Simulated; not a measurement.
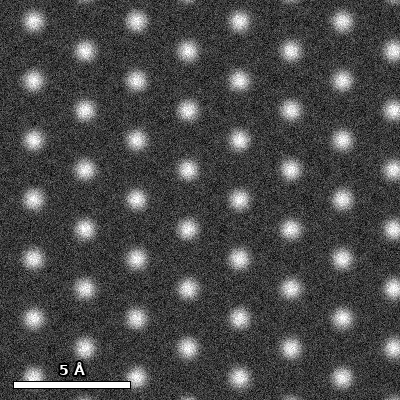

HRTEM-like image of SnIr (P6_3/mmc, No. 194) along [001]. Simulated in the weak-phase-object approximation with neutral-atom potentials: 200 kV, Cs = −15 µm, defocus +74 Å (negative is underfocus), defocus spread 8 Å, aperture 1.22 1/Å. Shot noise was added. Structure: the geometry relaxed with DFT PBE, scalar-relativistic, plane waves, PAW; the starting structure was generated, so it need not be a known form of this composition.

> Do the atom columns appear dark or bright, and why?

Bright. With negative Cs and overfocus sin χ is positive over the pass band, so the strongest columns (Ir + Sn) come out brighter than the background.

> What point resolution do these settings give, and which lattice spacings pass?

About 0.8 Å (0.66 |Cs|^(1/4) λ^(3/4) with λ = 0.0251 Å). The spacings that carry visible contrast are {110} at 2.22 Å, {300} at 1.28 Å, {220} at 1.11 Å, {410} at 0.84 Å.

Run time: the PBE cell relaxation behind this (12 atoms in its input) needed 11 min (wall time) on one thread of Intel Xeon 6975P-C (Granite Rapids), with a peak memory of 1 GiB. The host was shared, and the program was a development build.
